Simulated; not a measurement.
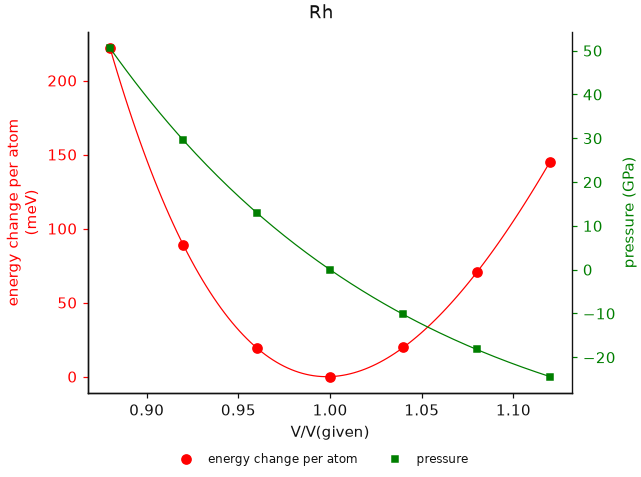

The figure shows the energy change per atom and pressure against V/V(given) for Rh, space group Im-3m (No. 229).

Cell as given: a = 2.605 Å, b = 2.605 Å, c = 2.605 Å, α = 109.47°, β = 109.47°, γ = 109.47°; 1 atom.

Method: plane-wave DFT, scalar-relativistic PAW made under PBE with cores redone for the functional, no dispersion; the given relaxed cell is scaled uniformly, energy at zero smearing counts from the unscaled cell, pressure at the given Fermi-Dirac smearing is positive in compression. Level: LDA, no spin polarisation.

wave cutoff 420 eV; smearing width 0.1 eV; k mesh 16×16×16.

V(given) is 13.61 Å³/atom.

**What equilibrium volume and bulk modulus follow from the curve?**

A third-order Birch–Murnaghan fit gives V0 = 13.59 Å³/atom, B0 = 290 GPa and B′ = 5.0.

**Read off the course of the pressure.**

It falls from 50.57 GPa at V/V(given) 0.88 to −24.43 GPa at 1.12, and changes sign near 1.00.

Time and hardware: 7 timed runs behind this took 0.85 to 1.7 s of wall time each (median 1.2 s), on 2 threads (processor not recorded). The program was a development build.
